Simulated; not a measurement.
# Si$_{16}$H (charge +1): nudged elastic band (part 2 of 2)

Continued. System: Si$_{16}$H (defect cell, 17 atoms in the cell, total charge +1). Method: DFT PBE, scalar-relativistic, plane waves, PAW, no spin polarisation; cutoff 420 eV, 2×2×2 k-mesh, Gaussian smearing of 0.05 eV. One setting was made poor on purpose. It belongs to a series of runs on one base structure; here: band between the two ends.

Geometry of the input (Å; fractional positions):
```
0.0000  5.4300  5.4300
5.4300  0.0000  5.4300
5.4300  5.4300  0.0000
Si 0.0064  -0.0048  -0.0093
Si 0.1226  0.1253  0.1169
Si 0.0224  -0.0217  0.4904
Si 0.1319  0.1140  0.6183
Si 0.0012  0.4988  -0.0053
Si 0.1309  0.6228  0.1135
Si 0.0116  0.4868  0.4856
Si 0.1310  0.6040  0.6218
Si 0.4951  0.0241  -0.0146
Si 0.6341  0.1281  0.1149
Si 0.5051  -0.0134  0.4883
Si 0.6516  0.0745  0.6231
Si 0.5034  0.5014  -0.0071
Si 0.6278  0.6494  0.0938
Si 0.4951  0.5435  0.4669
Si 0.6387  0.6124  0.6198
H  0.6361  0.3091  0.4491
```

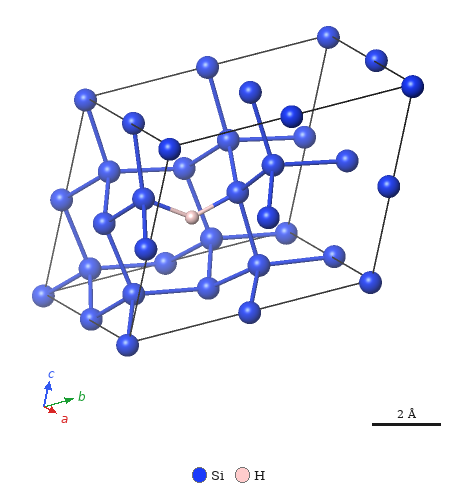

The starting structure (ball-and-stick view of the cell of the calculation, seen slightly off an axis).

```
Free energy (F): -10192.241262 eV
Harris-Foulkes:  -10192.241262 eV  (|F-HF|=4.28e-9)
Internal energy: -10192.231944 eV  (E = F + TS)
E sigma→0 (E₀):  -10192.236603 eV
Entropy (-TS):   -0.009317 eV (-0.548 meV/atom)
Fermi energy:    6.289742 eV
--- Per-component energies (eV) ---
  E_band       = 74.614486
  E_kinetic    = 652.975919
  E_local      = -445.004245  (includes V_loc(G=0)·N_el)
  E_nonlocal   = 413.121434
  E_hartree    = 121.285624
  E_xc         = -883.406684
  E_vxc        = -748.575383  (∫ρ·V_xc dr)
  E_paw        = -8205.188266  (= ΣΔE_a)
  E_vpaw       = -40.473277  (= ΣTr[D̂ρ^β])
  E_aug_tail   = -0.000968  (compensation charges beyond the density's cutoff)
  E_ewald      = -1846.014759
  E_smearing   = -0.009317  (= −TS)
  E_closure    = -0.000000  (closes the sum)
  E_deformation_potential = 12.670618  (in the stress; not in F)
  Σ components = -10192.241262   (vs F -10192.241262, Δ=0.00e0)
--- Forces (eV/Å), atoms counted from 1 ---
[...]
  atom   1  Si     0.01089668     0.00347284     0.02647630
  atom   2  Si    -0.00870442    -0.00331980    -0.02553331
  atom   3  Si     0.01008445    -0.00527612     0.03664707
  atom   4  Si    -0.02130233     0.00052607    -0.03506921
  atom   5  Si     0.01617521     0.00698265     0.02069948
  atom   6  Si    -0.01472072    -0.00461235    -0.02590878
  atom   7  Si     0.00308995    -0.01380831     0.01982819
  atom   8  Si     0.00556041     0.00152575    -0.02298954
  atom   9  Si     0.01269760     0.00727341     0.01768479
  atom  10  Si    -0.00494786    -0.00111141    -0.02360414
  atom  11  Si    -0.00274436     0.00061946     0.02094093
  atom  12  Si    -0.02069071     0.00894096    -0.03357555
  atom  13  Si     0.00854621    -0.00431759     0.02675355
  atom  14  Si    -0.01749062    -0.00282928    -0.02352697
  atom  15  Si     0.00944881    -0.00828227     0.03725235
  atom  16  Si     0.00798059     0.01192299    -0.01750030
  atom  17  H      0.00612462     0.00228456     0.00143094
  max |Σ_I F_I| component: 8.44e-6 eV/Å
--- Band table (eV; the first three rows and the last of 8) ---
  k-point 0: bands = ["-5.8288", "-3.8605", "-3.3377", "-3.3223", "-3.3065", "-2.1289", "-1.5476", "-1.5436", "-1.5032", "-1.4902", "-1.4820", "-0.9610", "-0.6969", "-0.6255", "-0.6212", "2.4957", "3.4264", "3.4385", "3.4665", "3.4824", "3.4923", "4.5329", "5.0459", "5.0748", "5.0838", "5.0976", "5.1324", "5.1371", "5.1426", "5.8536", "6.2845", "6.3002", "6.4217", "6.9169", "6.9906", "7.0127", "7.0671", "7.1189", "7.7266", "7.7933", "7.8444", "7.8836", "8.5459", "8.8008", "8.8848", "9.1988", "9.5685", "9.5827", "9.6124"]
  k-point 1: bands = ["-5.2611", "-4.8168", "-3.4339", "-2.9971", "-2.9689", "-2.9086", "-2.8976", "-2.8902", "-1.0176", "-0.1383", "-0.1057", "-0.0671", "-0.0405", "-0.0187", "2.0843", "2.3690", "2.5440", "2.7364", "2.7733", "2.7913", "2.8153", "2.8246", "3.5403", "4.0164", "4.0753", "4.1073", "4.1410", "4.1708", "5.3564", "5.5007", "5.5628", "5.5758", "6.2303", "7.7099", "7.7775", "7.8403", "7.8935", "7.9506", "8.3148", "8.3735", "9.2941", "9.6353", "9.8652", "9.8729", "10.4902", "10.6500", "10.7594", "10.7641", "10.7855"]
  k-point 2: bands = ["-5.2091", "-4.8391", "-3.6128", "-2.9928", "-2.9358", "-2.9111", "-2.9026", "-2.8933", "-0.4527", "-0.1585", "-0.1006", "-0.0862", "-0.0481", "-0.0075", "1.2626", "2.3631", "2.4840", "2.6901", "2.7827", "2.8111", "2.8243", "2.8327", "3.7638", "4.0558", "4.0811", "4.1069", "4.1300", "4.1605", "5.3174", "5.4918", "5.5513", "5.5728", "7.1729", "7.7454", "7.7878", "7.8395", "7.8853", "7.9267", "8.2609", "8.3670", "9.1909", "9.7475", "9.8051", "9.8531", "9.9495", "10.6225", "10.7394", "10.7663", "10.7854"]
  k-point 7: bands = ["-5.2402", "-4.8257", "-3.4978", "-3.0030", "-2.9660", "-2.9162", "-2.9035", "-2.8845", "-0.8200", "-0.1270", "-0.0960", "-0.0627", "-0.0366", "-0.0239", "1.7583", "2.3511", "2.4871", "2.7386", "2.7553", "2.7823", "2.8332", "2.8365", "3.6496", "4.0222", "4.1171", "4.1185", "4.1321", "4.1439", "5.3597", "5.5040", "5.5537", "5.5575", "6.5917", "7.6471", "7.8484", "7.8645", "7.8805", "7.9004", "8.2560", "8.3605", "9.3587", "9.6931", "9.8597", "9.8773", "10.2634", "10.6649", "10.7352", "10.7422", "10.8178"]
this run last wrote the band of iteration 9 to [file]
--- NEB band (5 images, 9 band iterations, 181 SCF iterations) ---
  forward barrier  = 0.401856 eV
  backward barrier = 0.402073 eV
  lagrangian_above_aufbau_ev (what the smearing adds, to first order; not taken off the barriers): saddle image -0.005894 eV, end points -0.000037 and -0.000030 eV
  climbing image's point = of an order that was not read
  energies are F+E_penalty+E_count in eV, relative to image 0
  image     s (Å)  Δ vs image 0  max|band force component| (eV/Å)
      0    0.0000      0.000000                                 —
      1    0.9671     -0.000037                          9.838e-3
  *   2    1.9342      0.401856                          3.791e-2
      3    2.9578      0.238596                          5.818e-3
      4    3.9812     -0.000217                                 —
  climbing-image geometry (image 2):
  cell:  # Å, volume = 320.2060 Å³
    - [0.0, 5.43, 5.43]
    - [5.43, 0.0, 5.43]
    - [5.43, 5.43, 0.0]
  atoms:
    - { symbol: Si, position: [0.010267811695211921, -0.0036977575365699416, -0.012881101213871052] }
    - { symbol: Si, position: [0.1386928634699613, 0.1249773851964971, 0.1038910612137211] }
    - { symbol: Si, position: [0.017894950038307957, 0.00352557546393081, 0.47841698971896784] }
    - { symbol: Si, position: [0.13690749402304084, 0.12362535582173231, 0.6133569841539459] }
    - { symbol: Si, position: [0.014082892678984105, 0.49849144393877265, -0.017418561328987725] }
    - { symbol: Si, position: [0.13325583250211975, 0.6230931772841528, 0.11234235394207731] }
    - { symbol: Si, position: [0.00799076409341995, 0.4962987773501142, 0.48644277007101105] }
    - { symbol: Si, position: [0.12820676670214348, 0.6293784104577659, 0.6079614178756999] }
    - { symbol: Si, position: [0.5123413457067236, 0.0002816440208479598, -0.01747314873919581] }
    - { symbol: Si, position: [0.6368959766723019, 0.11928194651887297, 0.11240286296575869] }
    - { symbol: Si, position: [0.5098944611092494, -0.00564214039905353, 0.48655276250498414] }
    - { symbol: Si, position: [0.6434632360319492, 0.11444218438317894, 0.607934166536394] }
    - { symbol: Si, position: [0.5070240596159097, 0.4928496704586191, -0.008838532677311772] }
    - { symbol: Si, position: [0.6384226051554234, 0.6248398318220272, 0.10058235995469522] }
    - { symbol: Si, position: [0.5162492545886022, 0.5020467749595394, 0.4760189500805194] }
    - { symbol: Si, position: [0.6328195137839705, 0.6192947885057769, 0.6179956613188328] }
    - { symbol: H, position: [0.3693540521326818, 0.3544112017537959, 0.5760874486227596] }
```

### The last band as extended XYZ (Å, eV, eV/Å)
```
17
Lattice="0.0000 5.4300 5.4300 5.4300 0.0000 5.4300 5.4300 5.4300 0.0000" Properties=species:S:1:pos:R:3:forces:R:3 image=0 energy=-10192.64312
Si   -0.0762   -0.0155    0.0090    0.0036  -0.0049   0.0011
Si    1.3152    1.3002    1.3460    0.0002   0.0018  -0.0012
Si    2.5448    2.7845    0.0041   -0.0009  -0.0018  -0.0063
Si    3.9764    4.0737    1.3353   -0.0025   0.0026   0.0000
Si    2.6800   -0.0219    2.7154   -0.0004  -0.0072   0.0022
Si    3.9982    1.3272    4.0929   -0.0018   0.0031  -0.0021
Si    5.2803    2.6998    2.7065    0.0027  -0.0006   0.0021
Si    6.6558    4.0877    3.9909   -0.0018   0.0031   0.0069
Si    0.0517    2.6088    2.8193   -0.0003   0.0054   0.0016
Si    1.3195    4.0674    4.1386    0.0022   0.0004  -0.0012
Si    2.5786    5.3941    2.6695   -0.0015   0.0032   0.0071
Si    3.7878    6.9215    3.9423    0.0076  -0.0070   0.0025
Si    2.6842    2.6950    5.4560   -0.0017   0.0012   0.0012
Si    4.0357    3.9185    6.9351   -0.0050   0.0060  -0.0071
Si    5.4861    5.2235    5.6393   -0.0072   0.0049  -0.0097
Si    6.6912    6.8339    6.7936    0.0009  -0.0057  -0.0014
H     4.1171    5.8928    5.1322    0.0060  -0.0047   0.0046
17
Lattice="0.0000 5.4300 5.4300 5.4300 0.0000 5.4300 5.4300 5.4300 0.0000" Properties=species:S:1:pos:R:3:forces:R:3 image=1 energy=-10192.64315
Si   -0.0888   -0.0196    0.0387   -0.0016   0.0007  -0.0001
Si    1.2830    1.2638    1.4246    0.0017   0.0010   0.0008
Si    2.6710    2.6389    0.1394   -0.0009   0.0000   0.0063
Si    3.9926    4.0912    1.4159   -0.0010  -0.0009  -0.0002
Si    2.6574   -0.0408    2.7953   -0.0009  -0.0008   0.0002
Si    3.9985    1.3361    4.1219    0.0005  -0.0008  -0.0008
Si    5.3155    2.7273    2.7858   -0.0036  -0.0027  -0.0033
Si    6.7974    3.9588    4.1276    0.0096  -0.0008   0.0008
Si   -0.0141    2.6753    2.7664    0.0064   0.0020  -0.0018
Si    1.2783    4.0953    4.1061   -0.0008   0.0000  -0.0009
Si    2.5057    5.4457    2.6301   -0.0046  -0.0028  -0.0056
Si    3.8081    6.8997    3.9227    0.0025  -0.0016   0.0044
Si    2.6518    2.7315    5.4227    0.0001  -0.0003   0.0007
Si    3.9781    3.9930    6.8893   -0.0021   0.0027  -0.0011
Si    5.5069    5.2030    5.6198   -0.0029   0.0050   0.0041
Si    6.6274    6.8930    6.7455   -0.0001   0.0016  -0.0004
H     4.4843    5.5347    4.4264   -0.0024  -0.0023  -0.0032
17
Lattice="0.0000 5.4300 5.4300 5.4300 0.0000 5.4300 5.4300 5.4300 0.0000" Properties=species:S:1:pos:R:3:forces:R:3 image=2 energy=-10192.24126
Si   -0.0900   -0.0142    0.0357    0.0109   0.0035   0.0265
Si    1.2428    1.3172    1.4317   -0.0087  -0.0033  -0.0255
Si    2.6169    2.6950    0.1163    0.0101  -0.0053   0.0366
Si    4.0018    4.0739    1.4147   -0.0213   0.0005  -0.0351
Si    2.6122   -0.0181    2.7833    0.0162   0.0070   0.0207
Si    3.9934    1.3336    4.1070   -0.0147  -0.0046  -0.0259
Si    5.3363    2.6848    2.7383    0.0031  -0.0138   0.0198
Si    6.7188    3.9974    4.1137    0.0056   0.0015  -0.0230
Si   -0.0934    2.6871    2.7835    0.0127   0.0073   0.0177
Si    1.2580    4.0687    4.1060   -0.0049  -0.0011  -0.0236
Si    2.6113    5.4107    2.7381   -0.0027   0.0006   0.0209
Si    3.9225    6.7951    4.1154   -0.0207   0.0089  -0.0336
Si    2.6282    2.7051    5.4293    0.0085  -0.0043   0.0268
Si    3.9390    4.0128    6.8595   -0.0175  -0.0028  -0.0235
Si    5.3109    5.3880    5.5293    0.0094  -0.0083   0.0373
Si    6.7185    6.7919    6.7990    0.0080   0.0119  -0.0175
H     5.0526    5.1337    3.9300    0.0061   0.0023   0.0014
17
Lattice="0.0000 5.4300 5.4300 5.4300 0.0000 5.4300 5.4300 5.4300 0.0000" Properties=species:S:1:pos:R:3:forces:R:3 image=3 energy=-10192.40452
Si   -0.0809   -0.0303    0.0186   -0.0079   0.0065   0.0025
Si    1.2235    1.3153    1.4221   -0.0341   0.0159   0.0081
Si    2.5700    2.6249    0.0369   -0.0605  -0.0368  -0.0505
Si    3.9127    4.0860    1.3186   -0.0943   0.0273  -0.0686
Si    2.6563    0.0066    2.7255    0.0248   0.0399  -0.0322
Si    3.9943    1.3521    4.1341   -0.0206   0.0294   0.0393
Si    5.2332    2.7279    2.7007   -0.1082   0.0556  -0.0198
Si    6.7800    4.2218    4.2391    0.0394   0.2168   0.1263
Si   -0.0949    2.6930    2.7722   -0.0153   0.0265   0.0094
Si    1.2693    4.0593    4.0929   -0.0074   0.0080   0.0056
Si    2.6276    5.4160    2.7571   -0.0029   0.0223   0.0380
Si    3.9862    6.7662    4.1183    0.0403  -0.0097   0.0189
Si    2.6459    2.7398    5.4442    0.0017   0.0526   0.0326
Si    4.0033    4.0455    6.8380    0.0382   0.0465  -0.0003
Si    5.3344    5.5220    5.5923    0.0024   0.1363   0.0741
Si    6.7690    6.8725    6.8827    0.0238   0.0922   0.0933
H     5.2768    4.2803    3.5900    0.1807  -0.7292  -0.2769
17
Lattice="0.0000 5.4300 5.4300 5.4300 0.0000 5.4300 5.4300 5.4300 0.0000" Properties=species:S:1:pos:R:3:forces:R:3 image=4 energy=-10192.64333
Si   -0.1014    0.0266   -0.0392   -0.0092   0.0062  -0.0028
Si    1.2077    1.4027    1.3274    0.0018  -0.0107  -0.0067
Si    2.6512    2.7112    0.0273   -0.0043   0.0153   0.0107
Si    3.9625    4.1496    1.3410    0.0138  -0.0057  -0.0013
Si    2.5519   -0.0249    2.6020    0.0004   0.0104   0.0139
Si    3.8706    1.2801    4.0481    0.0082   0.0003  -0.0045
Si    5.1465    2.5841    2.5829   -0.0068  -0.0067   0.0082
Si    6.8401    4.2811    4.2786    0.0017  -0.0089  -0.0088
Si   -0.0805    2.7606    2.7226    0.0090   0.0037  -0.0023
Si    1.2719    4.1012    4.0743    0.0001   0.0028   0.0107
Si    2.6673    5.4599    2.7869   -0.0056  -0.0046  -0.0089
Si    4.0342    6.8350    4.0950   -0.0058   0.0005   0.0007
Si    2.6572    2.7695    5.4024    0.0012  -0.0097  -0.0072
Si    4.0241    4.0947    6.7680   -0.0111  -0.0028  -0.0029
Si    5.3756    5.5843    5.5540    0.0121  -0.0024   0.0021
Si    6.8223    6.8868    6.8728   -0.0047   0.0122   0.0024
H     5.5322    3.4321    3.8919   -0.0008   0.0000  -0.0034
```

### Summary

- outcome: converged
- highest image above the start: 0.402 eV
- highest image above the end: 0.402 eV
- electrons treated: 64
- hardware: 1 thread of Arm Neoverse N1, 98 GiB of memory available, shared host
- wall time: 5.8 min
- peak memory: 0.7 GiB

A deliberately poor setting: few iterations. The k-point mesh may be coarse for a cell of this size, so the results may not be converged. Whether the highest image is a saddle point, and of what order, was not checked.
